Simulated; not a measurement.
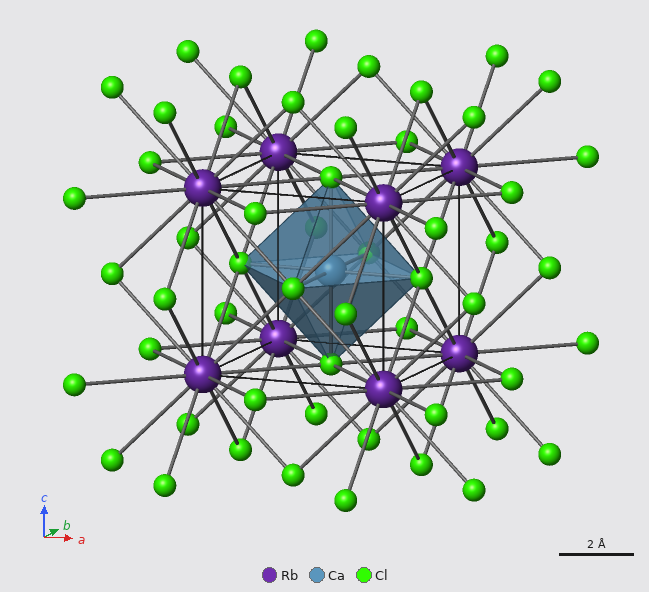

Polyhedral representation of a periodic structure, projected slightly off an axis. The conventional unit cell is outlined; an atom on or near a face, edge or corner is repeated at each equivalent position. Some atoms of the next cells are drawn as well.

RbCaCl3, space group P4/mmm (No. 123), a = 5.368 Å, b = 5.368 Å, c = 5.207 Å, α = 90.00°, β = 90.00°, γ = 90.00°. The starting point was a structure type filled with these elements by a generator (whether the compound takes this form wasn't checked). The cell was then strained or its atoms displaced on purpose. The program was used for an electronic-structure calculation on it.

This one geometry was computed with an electronic-structure code (DFT, plane waves, PAW) at three levels of theory: PBE, r2SCAN and HSE06. It was relaxed with r2SCAN and then strained.

> How does the band gap change with the level of theory?

PBE: a gap of 5.11 eV, indirect; r2SCAN: a gap of 5.81 eV, indirect; HSE06: a gap of 6.40 eV, indirect.

> Collect the results in a table.

| level | cutoff (eV) | k-mesh of the run's cell | gap (eV) | pressure (GPa) |
| --- | --- | --- | --- | --- |
| PBE | 420 | 6×6×6 | 5.11 | 1.7 |
| r2SCAN | 500 | 6×6×6 | 5.81 | 1.0 |
| HSE06 | 420 | 4×4×4 | 6.40 | 1.4 |

Gaps are taken on the k-mesh, the band path or extra points of each run.

Wall-clock times with 5 atoms in the input: PBE single point, 7 s; r2SCAN single point, 18 s; HSE06 single point, 2.2 min. They ran on 2 threads (processor not recorded). The times give a sense of scale, and aren't a controlled comparison. The program was a development build.
